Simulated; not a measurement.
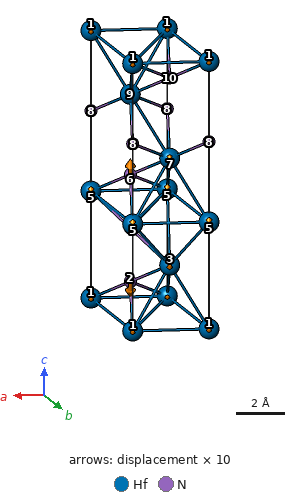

A relaxation of a crystal of HfN (a generated structure, set up in P-3m1). The starting structure is drawn; orange arrows show the displacements (the part carried along by the change of the cell is left out), magnified 10 times.

The picture is a ball-and-stick view of the cell of the calculation, seen from a free direction.

Case: stacking ABABC.

All numbers below come from an electronic-structure code, DFT PBE, scalar-relativistic, plane waves, PAW.

Input
```yaml
crystal:
  lattice:
    - [3.2159940711, 0.0, 0.0]
    - [-1.6079970356, 2.785132564, 0.0]
    - [0.0, 0.0, 13.1261366338]
  atoms:
    - { symbol: Hf, position: [0.0, 0.0, 0.0] }
    - { symbol: "N", position: [0.6666666667, 0.3333333333, 0.1] }
    - { symbol: Hf, position: [0.3333333333, 0.6666666667, 0.2] }
    - { symbol: "N", position: [0.6666666667, 0.3333333333, 0.3] }
    - { symbol: Hf, position: [0.0, 0.0, 0.4] }
    - { symbol: "N", position: [0.6666666667, 0.3333333333, 0.5] }
    - { symbol: Hf, position: [0.3333333333, 0.6666666667, 0.6] }
    - { symbol: "N", position: [0.0, 0.0, 0.7] }
    - { symbol: Hf, position: [0.6666666667, 0.3333333333, 0.8] }
    - { symbol: "N", position: [0.3333333333, 0.6666666667, 0.9] }
basis:
  ecutwfc: 420
kpoints:
  mp_grid: { grid: [12, 12, 4] }
hamiltonian:
  xc: pbe
scf:
  occupations: { method: gaussian, width: 0.1 }
output:
  forces: true
  stress: true
  eigenvalues: true
  populations: true
relax:
  adjacent_minimum: "off"
  f_tol: 0.01
  max_steps: 45
  cell: { stress_tol: 0.05 }
```

Command:
```bash
dft run input.yaml --threads 1 --pin off --max-ram 2560MiB --backend cpu --events-out ev --progress --plain --runs-dir out
```

Question: Which element moves most?

Answer: Nitrogen: up to 0.081 Å, against 0.026 Å for hafnium.

Question: What happened in the run?

Answer: Over 4 accepted moves (7 points after the start) the energy falls by 13.6 meV per atom. Largest force component: 1 eV/Å at the start, 0.003 eV/Å at the end. The pressure goes from 0.32 to 0.00 GPa. The line search rejected the trial step at point 1 of the run, counted from 0. The SCF was repeated twice at an unchanged geometry on a basis and grid sized afresh for the cell, which shifted the energy by 0.2 meV per atom at most. The largest moves relative to the cell, 0.081 Å, are those of N2 and N6. N2 goes along −c. Largest moves by element: N 0.081 Å, Hf 0.026 Å. The volume changes by +0.2 %, with a = b 3.216 → 3.189 Å (−0.8 %), c 13.126 → 13.375 Å (+1.9 %). Near-neighbour distances that change, for instance: Hf3–Hf5 3.215 → 3.290 Å, Hf5–N6 2.274 → 2.309 Å, Hf1–N2 2.274 → 2.241 Å, Hf1–Hf3 3.215 → 3.243 Å. Among the angles between lasting bonds that change: Hf5–N6–Hf5 90.0° → 87.4°, Hf5–N6–Hf7 180.0° → 177.6°. The space group stays P-3m1 (No. 164).

Cost: the PBE cell relaxation behind this (10 atoms in its input) took 8.3 min (wall time) on one thread of Arm Neoverse V1, with a peak memory of 0.79 GiB. The host was shared, so the time is rough. The program was a development build.
